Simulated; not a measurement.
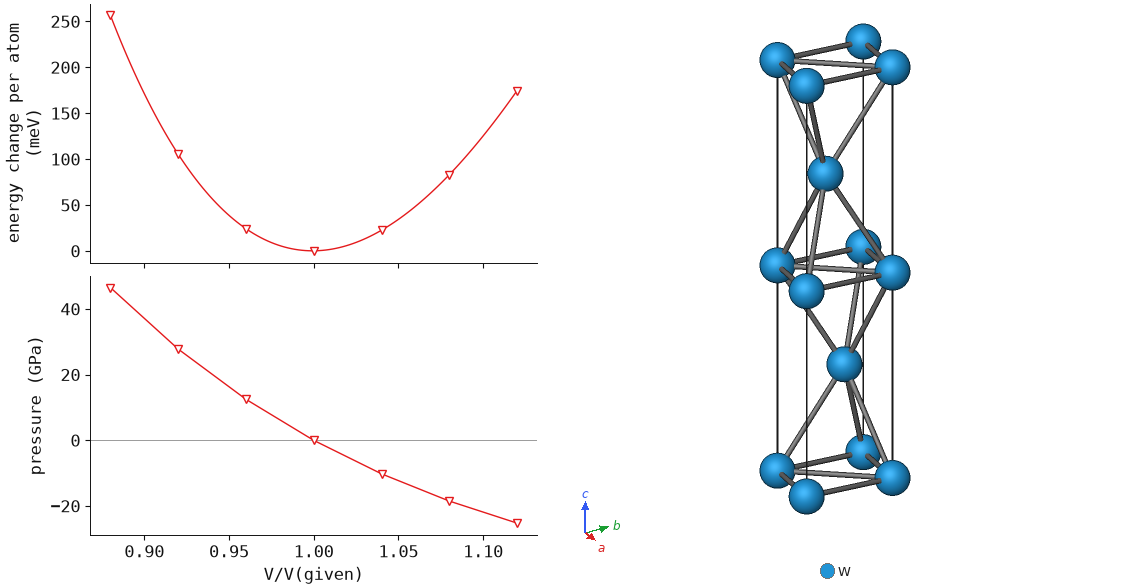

Calculation: plane-wave DFT, scalar-relativistic PAW made under PBE with cores redone for the functional, no dispersion; the given relaxed cell is scaled uniformly, energy at zero smearing counts from the unscaled cell, pressure at the given Fermi-Dirac smearing is positive in compression. Level: PBE, no spin polarisation.

| setting | value |
| --- | --- |
| wave cutoff | 420 eV |
| smearing width | 0.1 eV |
| k mesh | 15×15×4 |

Cell as given: a = 2.786 Å, b = 2.786 Å, c = 9.817 Å, α = 90.00°, β = 90.00°, γ = 120.00°; 4 atoms.

**Figure.** Energy change per atom and pressure against V/V(given) for W, space group P6_3/mmc (No. 194). The conventional cell is drawn beside the plot.

V(given) is 16.50 Å³/atom.

A third-order Birch–Murnaghan fit gives V0 = 16.49 Å³/atom, B0 = 282 GPa and B′ = 4.1. The energy change per atom is 256 meV at V/V(given) 0.88 and 174 meV at 1.12; the lowest computed point is at V/V(given) 1.00 (0 meV). The pressure falls from 46.48 GPa at V/V(given) 0.88 to −25.25 GPa at 1.12, and changes sign near 1.00.

Timing: 7 timed runs behind this (PBE equation of state; inputs of 4 atoms) took 9.3 to 12 s of wall time each (median 11 s), on one thread of Intel Xeon Platinum 8259CL (Skylake/Cascade Lake). The hosts were shared, and the program was a development build.
